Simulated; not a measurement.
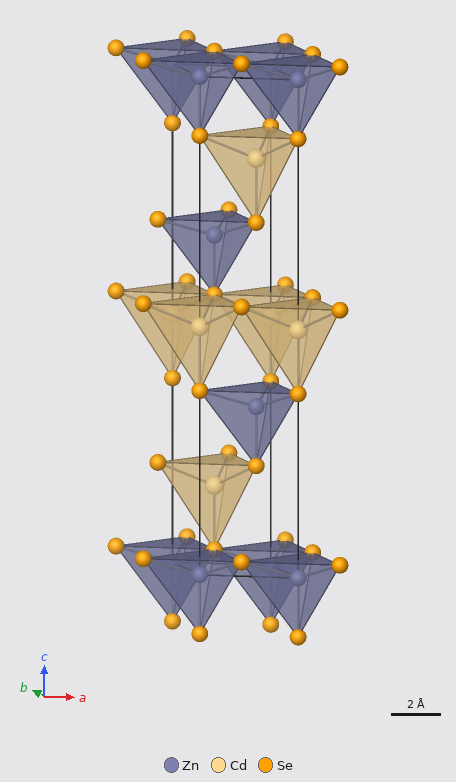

Fig. 1: The structure as given in the input (polyhedral view of the cell 3 times as large as that of the calculation, set on its symmetry axes, seen slightly off an axis; polyhedra are completed across the faces of the cell). An atom can appear more than once, as a periodic image.

**Band-structure calculation, with input and output: ZnCdSe2**

System: ZnCdSe2 (R3m, 4 atoms in the cell).
Method: DFT, r2SCAN, plane waves, PAW, no spin polarisation.

The structure was built on a prototype by a generator; it need not be a known phase. The geometry comes from this level: r2SCAN.

Log
```
basis.fft_grid_basis auto: the FFT boxes are laid along the combinations [[1, 0, -1], [0, 1, -1], [0, 0, 1]] of the cell's own vectors, 4.159, 4.159 and 7.271 Å long. The dense box has 32×32×54 points. Along the cell's own vectors, as sized, it would have 54×54×54, 2.85 times as many. Of the 6 symmetry operations that the crystal satisfies within crystal.symmetry.tolerance (time reversal apart; of a slab, those that keep its plane) the dense box along the cell's own vectors carries 6, and the one as laid loses 4 of those. basis.fft_grid_basis: typed keeps the cell's own vectors: state it where this run's energies or levels are differenced outside the engine with another run's, or held beside a run that keeps those vectors.
scf.n_extra_bands = 5 over 32 filled bands (N_el = 64.0): the run solves 37 bands
Engine: dft, aarch64-unknown-linux-gnu
Pseudopotentials: kind: paw
Pseudopotential: Zn, paw, valence charge 12, recommended cutoff 500 eV (meta_gga), Zn.paw
Pseudopotential: Cd, paw, valence charge 20, recommended cutoff 500 eV (meta_gga), Cd.paw
Pseudopotential: Se, paw, valence charge 16, recommended cutoff 500 eV (meta_gga), Se.paw
Functional definition: r2SCAN
  parameter k0 = 0.174
  parameter k1 = 0.065
  parameter a1 = 4.9479
  exchange = r2scan_x(k0 = k0, k1 = k1, a1 = a1)
  correlation = r2scan_c
Crystal: 4 atoms, lattice volume = 102.804 Å³
Basis set: ecut = 500 eV, 2617 PW (Γ), FFT grids on a1−a3, a2−a3, a3, exchange–correlation on 128×128×216 points (64 copies of the dense FFT grid, shifted against one another)
Bands: 37, of which v1, the nominal top of the filled ones, is band 32 counted from 1 (31 counted from 0)
Symmetry: 6 space group operations
Space group: R3m (ITA 160), of the structure as read, at distance tolerance 4.7e-5 Å
k-points: 65 of 512 (time reversal used)
Non-local potential: Zn, projectors of the file, l = 0: 2, l = 1: 2, l = 2: 3, l = 3: 1
Non-local potential: Cd, projectors of the file, l = 0: 3, l = 1: 2, l = 2: 2, l = 3: 1
Non-local potential: Se, projectors of the file, l = 0: 2, l = 1: 2, l = 2: 3, l = 3: 1
PAW form: soft (Blöchl's): semilocal exchange-correlation on the pseudo side does not see the compensation charge
PAW frozen core: Zn, regenerated for the run's functional (the file was generated under x = pbe(κ = 0.804, μ = 0.2195149727645171), c = pbe(β = 0.06672455060314922))
PAW frozen core: Cd, regenerated for the run's functional (the file was generated under x = pbe(κ = 0.804, μ = 0.2195149727645171), c = pbe(β = 0.06672455060314922))
PAW frozen core: Se, regenerated for the run's functional (the file was generated under x = pbe(κ = 0.804, μ = 0.2195149727645171), c = pbe(β = 0.06672455060314922))
PAW one-centre angular grid: Zn, 590 points (default); XC on 261 of its mesh's 2673 points in the sphere
PAW one-centre angular grid: Cd, 590 points (default); XC on 160 Gauss nodes
PAW one-centre angular grid: Se, 590 points (default); XC on 160 Gauss nodes
Initial density: superposition of atomic densities (neutral atoms: chi_scale 0, normalization atom), corrected by the library's trained network
Initial wavefunctions: pseudopotential atomic-orbital guess
Functional: x = r2scan, c = r2scan; τ floored in thin density (d = 2e-4 eV/Å³)
SCF iter   1: F=—  HF=-22553.219747 eV  |F-HF|=—  |Δ(HF+E_count)|=         —  Δρ=1.03e-2  dr2=5.38e-2  dr2_τ=2.03e-2  ethr=1.77e-3  ⟨swp⟩=5.0  Hψ=7651  notcnv=0  defer=190
preconditioner: auto → Resta (q_TF=auto, 2.521 Å⁻¹)  ε∞=4.6  [insulator: Δε(μ)=1.189 eV  Ē_g=11.543 eV  n_scr=28 (ndim 8)  ℏωp=22.0 eV  f_vac=0.164  ε∞_Penn≈4.6]
SCF iter   2: F=—  HF=-22553.224255 eV  |F-HF|=—  |Δ(HF+E_count)|=   4.51e-3  Δρ=2.58e-3  dr2=4.90e-3  dr2_τ=6.67e-4  ethr=8.41e-5  ⟨swp⟩=2.1  Hψ=4176  notcnv=0  defer=194
SCF iter   3: F=—  HF=-22553.223753 eV  |F-HF|=—  |Δ(HF+E_count)|=   5.02e-4  Δρ=2.50e-3  dr2=3.49e-3  dr2_τ=1.61e-4  ethr=7.65e-6  ⟨swp⟩=2.0  Hψ=3626  notcnv=0  defer=195
SCF iter   4: F=—  HF=-22553.223889 eV  |F-HF|=—  |Δ(HF+E_count)|=   1.36e-4  Δρ=3.32e-4  dr2=1.39e-4  dr2_τ=4.54e-6  ethr=5.45e-6  ⟨swp⟩=2.0  Hψ=3185  notcnv=0  defer=195
SCF iter   5: F=—  HF=-22553.223951 eV  |F-HF|=—  |Δ(HF+E_count)|=   6.21e-5  Δρ=1.74e-4  dr2=3.46e-5  dr2_τ=8.43e-7  ethr=2.18e-7  ⟨swp⟩=2.0  Hψ=3916  notcnv=0  defer=166
SCF iter   6: F=—  HF=-22553.223956 eV  |F-HF|=—  |Δ(HF+E_count)|=   5.03e-6  Δρ=4.25e-5  dr2=2.54e-6  dr2_τ=1.16e-7  ethr=5.40e-8  ⟨swp⟩=2.0  Hψ=3535  notcnv=0  defer=66
SCF iter   7: F=—  HF=-22553.223957 eV  |F-HF|=—  |Δ(HF+E_count)|=   7.32e-7  Δρ=2.06e-5  dr2=4.07e-7  dr2_τ=1.47e-8  ethr=3.98e-9  ⟨swp⟩=2.0  Hψ=4122  notcnv=0  defer=66
SCF iter   8: F=-22553.223957 eV  HF=-22553.223957 eV  |F-HF|=3.41e-9  |Δ(HF+E_count)|=   2.24e-7  Δρ=8.41e-6  dr2=7.50e-8  dr2_τ=1.02e-9  ethr=1.56e-10  ⟨swp⟩=9.3  Hψ=11721  notcnv=0
SCF 1 converged in 8 iterations: F = -22553.223957 eV  dr2 = 7.50e-8
  greatest PAW one-centre occupation: 1.001 electrons in one spin orbital (limit 2), on the Cd atom at site 1 (counted from 0), in its partial waves of l = 1
NSCF: frozen V_eff on 8 k-points
SCF converged after 8 iterations
Free energy (F): -22553.223957 eV
Harris-Foulkes:  -22553.223957 eV  (|F-HF|=3.41e-9)
Internal energy: -22553.223957 eV  (E = F + TS)
E sigma→0 (E₀):  -22553.223957 eV
Fermi energy:    6.810145 eV
--- Per-component energies (eV) ---
  E_band       = -1334.721482
  E_kinetic    = 873.510829
  E_local      = -10852.447032  (includes V_loc(G=0)·N_el)
  E_nonlocal   = -537.295045
  E_hartree    = 5110.567637
  E_xc         = -488.551067
  E_vxc        = -510.508901  (∫ρ·V_xc dr)
  E_paw        = -9807.387144  (= ΣΔE_a)
  E_vpaw       = -559.707299  (= ΣTr[D̂ρ^β])
  E_aug_tail   = -0.000474  (compensation charges beyond the density's cutoff)
  E_vtau       = 30.571435  (kinetic-family band-sum trace: ∫τ·v_τ [+ j·A + Jᵃ·Aᵃ] dr)
  E_ewald      = -6847.344731
  E_core_change = -4.276930  (= ΣΔE_core)
  E_smearing   = -0.000000  (= −TS)
  E_closure    = -0.000000  (closes the sum)
  Σ components = -22553.223957   (vs F -22553.223957, Δ=0.00e0)
--- Forces (eV/Å), atoms counted from 1 ---
  atom   1  Zn     0.00000000    -0.00000000    -0.00252001
  atom   2  Cd     0.00000000    -0.00000000    -0.00174809
  atom   3  Se     0.00000000     0.00000000     0.00159459
  atom   4  Se     0.00000000     0.00000000     0.00268885
  max |Σ_I F_I| component: 1.53e-5 eV/Å
--- Stress (GPa, compression-positive) ---
       -0.027369       0.000000       0.000000
        0.000000      -0.027369       0.000000
        0.000000       0.000000      -0.003973
  P = ⅓ Tr σ = -0.0196 GPa (-0.196 kbar)
--- Band table (eV; the first three rows and the last of 65) ---
  k-point 0: bands = ["-97.6532", "-57.8154", "-57.8154", "-57.8083", "-40.8624", "-40.8624", "-40.8554", "-40.8533", "-40.8533", "-40.5745", "-40.5660", "-40.5660", "-40.5490", "-40.5490", "-6.5558", "-5.9303", "-1.4009", "-1.4009", "-1.1959", "-1.0615", "-1.0615", "0.1581", "0.1581", "0.3904", "0.4375", "0.4375", "1.9092", "5.8461", "5.8461", "6.6274", "6.8101", "6.8101", "8.0097", "9.7628", "13.0009", "13.0152", "13.0152"]
  k-point 1: bands = ["-97.6532", "-57.8154", "-57.8154", "-57.8083", "-40.8624", "-40.8624", "-40.8554", "-40.8533", "-40.8533", "-40.5745", "-40.5660", "-40.5660", "-40.5490", "-40.5490", "-6.4837", "-5.9018", "-1.3789", "-1.3704", "-1.1821", "-1.0653", "-1.0594", "0.1660", "0.1755", "0.3887", "0.4373", "0.4387", "2.0389", "5.1133", "5.7037", "5.8375", "6.5162", "6.6050", "8.9624", "10.4140", "12.6160", "13.1392", "13.3816"]
  k-point 2: bands = ["-97.6532", "-57.8156", "-57.8154", "-57.8082", "-40.8624", "-40.8623", "-40.8553", "-40.8533", "-40.8533", "-40.5745", "-40.5660", "-40.5660", "-40.5490", "-40.5489", "-6.2942", "-5.8404", "-1.3302", "-1.2936", "-1.1434", "-1.0578", "-1.0474", "0.1947", "0.2163", "0.3857", "0.4398", "0.4582", "2.3266", "4.0244", "4.5365", "5.3944", "6.0438", "6.1569", "10.0655", "11.0785", "12.1801", "13.0049", "13.9754"]
  k-point 64: bands = ["-97.6532", "-57.8154", "-57.8154", "-57.8083", "-40.8624", "-40.8624", "-40.8554", "-40.8533", "-40.8533", "-40.5745", "-40.5660", "-40.5660", "-40.5490", "-40.5490", "-6.3992", "-6.1098", "-1.3995", "-1.3995", "-1.3002", "-1.0595", "-1.0595", "0.1528", "0.1528", "0.1942", "0.4354", "0.4354", "3.7512", "3.9604", "6.0354", "6.0354", "6.5571", "6.5571", "9.3188", "10.1043", "12.5533", "13.3160", "13.3160"]
```

File bands.tsv
```
# k_distance	band_0	band_1	band_2	band_3	band_4	band_5	band_6	band_7	band_8	band_9	band_10	band_11	band_12	band_13	band_14	band_15	band_16	band_17	band_18	band_19	band_20	band_21	band_22	band_23	band_24	band_25	band_26	band_27	band_28	band_29	band_30	band_31	band_32	band_33	band_34	band_35	band_36
# fermi_ev = 6.810145
# lock_threshold_ev = 1e-6
# [0, 0, 0] at k_distance = 0.000000
# [-0.5, -0.5, -0.5] at k_distance = 0.457746
# [-0.5, -0.1870666349, -0.8129333651] at k_distance = 1.403299
# [-0.1870666349, 0.1870666349, -0.5] at k_distance = 1.726600
# [0, 0, -0.5] at k_distance = 2.291836
# [0, 0.3435333174, -0.3435333174] at k_distance = 2.833464
# [-0.3435333174, 0, -0.6564666826] at k_distance = 3.143262
# [-0.5, 0, -0.5] at k_distance = 3.616038
# levels_relative_to = fermi_ev
# free_energy_ev = -22553.223957
# largest_residual_norms_ev = 1.788e-3 1.613e-3 2.103e-3 1.231e-3 4.559e-4 5.019e-4 3.650e-4 2.989e-4 3.313e-4 6.026e-4 3.380e-4 3.014e-4 3.389e-4 5.407e-4 4.423e-4 2.663e-4 1.510e-4 1.422e-4 2.009e-4 1.090e-4 2.178e-4 2.442e-4 2.316e-4 2.294e-4 1.478e-4 2.551e-4 9.288e-4 7.105e-4 1.496e-3 1.256e-3 1.377e-3 1.270e-3 8.460e-4 8.850e-4 9.790e-4 1.312e-3 2.267e-3
0.000000	-104.463335	-64.625507	-64.625507	-64.618409	-47.672547	-47.672547	-47.665519	-47.663444	-47.663444	-47.384693	-47.376131	-47.376131	-47.359145	-47.359145	-13.365983	-12.740431	-8.211059	-8.211059	-8.006042	-7.871683	-7.871683	-6.651997	-6.651997	-6.419714	-6.372645	-6.372645	-4.900916	-0.964023	-0.964023	-0.182792	0.000000	0.000000	1.199596	2.952680	6.190707	6.205104	6.205104
0.457746	-104.463340	-64.625508	-64.625508	-64.618411	-47.672547	-47.672547	-47.665519	-47.663445	-47.663445	-47.384693	-47.376132	-47.376132	-47.359145	-47.359145	-13.209385	-12.919951	-8.209664	-8.209664	-8.110382	-7.869645	-7.869645	-6.657371	-6.657371	-6.615986	-6.374764	-6.374764	-3.058980	-2.849697	-0.774757	-0.774757	-0.253047	-0.253047	2.508683	3.294133	5.743168	6.505901	6.505901
1.403299	-104.463323	-64.625846	-64.625778	-64.618370	-47.672480	-47.672439	-47.665405	-47.663475	-47.663463	-47.384612	-47.376206	-47.376128	-47.359100	-47.359054	-12.657009	-12.628932	-8.120473	-7.936602	-7.915690	-7.878247	-7.586615	-6.546903	-6.446122	-6.423075	-6.383993	-6.201489	-4.675523	-4.142679	-2.872406	-2.511792	-1.655893	-1.523172	4.150532	4.346335	5.740566	6.268978	7.615046
1.726600	-104.463323	-64.625846	-64.625778	-64.618370	-47.672480	-47.672439	-47.665405	-47.663475	-47.663463	-47.384612	-47.376206	-47.376128	-47.359100	-47.359054	-12.657009	-12.628932	-8.120473	-7.936602	-7.915690	-7.878247	-7.586615	-6.546903	-6.446122	-6.423075	-6.383993	-6.201489	-4.675523	-4.142679	-2.872406	-2.511792	-1.655893	-1.523172	4.150532	4.346335	5.740566	6.268978	7.615046
2.291836	-104.463311	-64.625931	-64.625626	-64.618371	-47.672566	-47.672372	-47.665416	-47.663492	-47.663441	-47.384621	-47.376208	-47.376118	-47.359166	-47.359001	-12.733518	-12.644970	-8.089157	-8.051907	-7.893632	-7.816929	-7.710373	-6.545995	-6.543856	-6.404670	-6.354473	-6.284449	-4.590402	-3.992314	-2.374276	-2.249839	-1.787634	-1.219141	3.700878	4.477861	5.315049	5.912977	7.212025
2.833464	-104.463316	-64.625840	-64.625786	-64.618368	-47.672475	-47.672443	-47.665405	-47.663474	-47.663464	-47.384612	-47.376206	-47.376128	-47.359097	-47.359056	-12.655738	-12.626364	-8.120351	-7.931243	-7.917454	-7.880215	-7.584071	-6.546067	-6.442048	-6.425545	-6.384426	-6.198481	-4.661685	-4.119562	-2.979284	-2.465432	-1.722541	-1.513389	4.055969	4.795898	5.521689	6.241903	7.311119
3.143262	-104.463316	-64.625840	-64.625786	-64.618368	-47.672475	-47.672443	-47.665405	-47.663474	-47.663464	-47.384612	-47.376206	-47.376128	-47.359097	-47.359056	-12.655738	-12.626364	-8.120351	-7.931243	-7.917454	-7.880215	-7.584071	-6.546067	-6.442048	-6.425545	-6.384426	-6.198481	-4.661685	-4.119562	-2.979284	-2.465432	-1.722541	-1.513389	4.055969	4.795898	5.521689	6.241903	7.311119
3.616038	-104.463326	-64.625934	-64.625627	-64.618373	-47.672566	-47.672372	-47.665416	-47.663492	-47.663441	-47.384621	-47.376209	-47.376118	-47.359166	-47.359001	-12.785902	-12.585449	-8.090458	-8.039492	-7.908580	-7.816774	-7.671689	-6.534550	-6.512130	-6.427478	-6.352485	-6.266806	-4.964631	-4.326991	-2.127910	-2.097321	-0.932412	-0.775015	2.740595	3.336417	3.913310	6.772104	6.868160
```

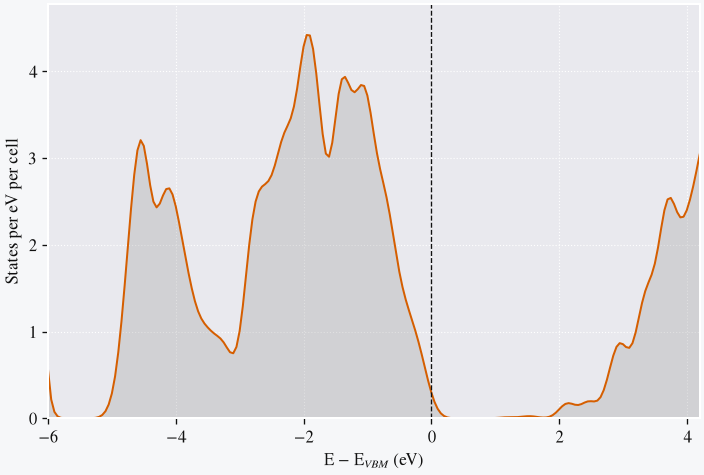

Fig. 2: Density of states (the curve is built from the levels of the k mesh with Gaussians 0.3 eV wide, which also blur the band edges), with energies from the valence-band top. There is a gap of 1.20 eV on the k-point mesh. Small ripples come from the finite k-point mesh.

The run was set up as follows.

Input file
```yaml
crystal:
  lattice:
    - [2.0794388902, 1.200564603, 6.8631763757]
    - [-2.0794388902, 1.200564603, 6.8631763757]
    - [0.0, -2.401129206, 6.8631763757]
  atoms:
    - { symbol: Zn, position: [1.0004061282, 0.0004061282, 0.0004061282] }
    - { symbol: Cd, position: [0.4981709474, 0.4981709474, 0.4981709474] }
    - { symbol: Se, position: [0.3697503865, 0.3697503865, 0.3697503865] }
    - { symbol: Se, position: [0.8816725379, 0.8816725379, 0.8816725379] }
kpoints:
  mp_grid: { grid: [8, 8, 8] }
  band_path:
    path:
      - [0.0, 0.0, 0.0]
      - [-0.5, -0.5, -0.5]
      - [-0.5, -0.1870666349, -0.8129333651]
      - [-0.1870666349, 0.1870666349, -0.5]
      - [0.0, 0.0, -0.5]
      - [0.0, 0.3435333174, -0.3435333174]
      - [-0.3435333174, 0.0, -0.6564666826]
      - [-0.5, 0.0, -0.5]
    npoints: 1
hamiltonian:
  xc: r2scan
scf:
  occupations: { method: fixed }
  n_extra_bands: 5
output:
  forces: true
  stress: true
  eigenvalues: true
```

Launched with:
```bash
dft run input.yaml --threads 2 --pin off --max-ram 2211MiB --backend cpu --events-out ev --progress --plain --runs-dir out
```

Summary

```csv
quantity,value
outcome,converged
space group (tolerance 0.01 Å),R3m (160)
electrons treated,64
free energy,−22553.2240 eV
Fermi energy,6.810 eV
gap on the k-point mesh,1.20 eV
pressure,−0.02 GPa
largest force (length of the vector),0.003 eV/Å
hardware,"2 threads of Arm Neoverse V2, 24 GiB of memory available, shared host"
wall time,31 s (CPU time 61 s)
peak memory,0.67 GiB
```
